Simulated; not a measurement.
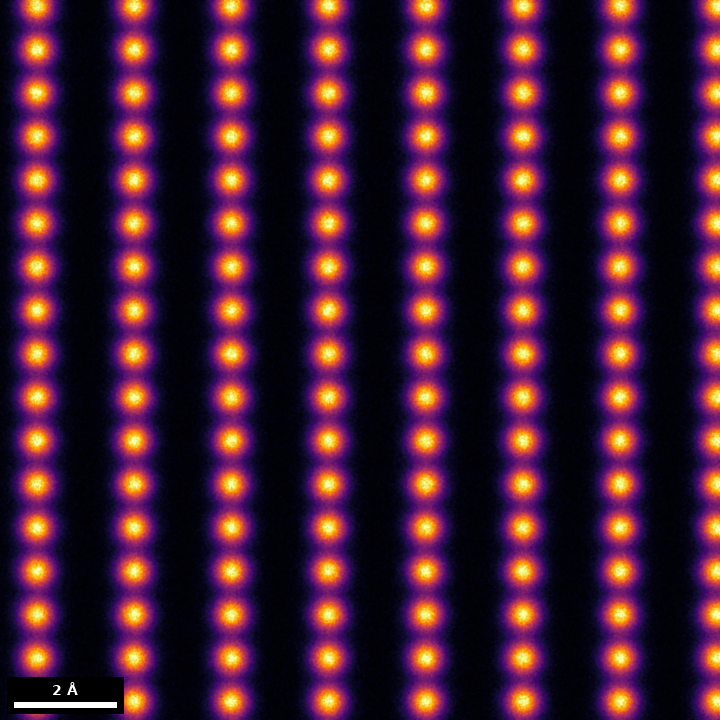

HAADF-like image of Ru (Fm-3m, No. 225). Simulated incoherent Z contrast: every atom adds Z^1.7 spread by a probe of 0.50 Å full width; channelling and multiple scattering are left out. The probe carries 25 % of its weight in a tail 2.5 times as wide. Shot noise was added. Atomic positions: the input geometry of a calculation; the starting structure was generated, so it need not be a known form of this composition.

```cif
data_structure
_symmetry_space_group_name_H-M 'Fm-3m'
_symmetry_Int_Tables_number 225
_cell_length_a 3.7798
_cell_length_b 3.7798
_cell_length_c 3.7798
_cell_angle_alpha 90.000
_cell_angle_beta 90.000
_cell_angle_gamma 90.000
_cell_volume 54.00
loop_
_atom_site_label
_atom_site_type_symbol
_atom_site_symmetry_multiplicity
_atom_site_Wyckoff_symbol
_atom_site_fract_x
_atom_site_fract_y
_atom_site_fract_z
_atom_site_occupancy
Ru1 Ru 4 a 0.00000 0.00000 0.00000 1
```

**Along which zone axis is the crystal seen: [210], [111], [001] or [211]? (Directions equivalent by symmetry count as one.)**

[210]. The projected cells are 0.85 × 1.89 Å, 90° for [210]; 1.54 × 1.54 Å, 120° for [111]; 1.89 × 1.89 Å, 90° for [001]; 1.34 × 2.18 Å, 90° for [211], and the image repeats as the [210] one does.

Time and hardware: the PBE single point behind this needed 0.57 s (wall time) on 2 threads (processor not recorded). The program was a development build.
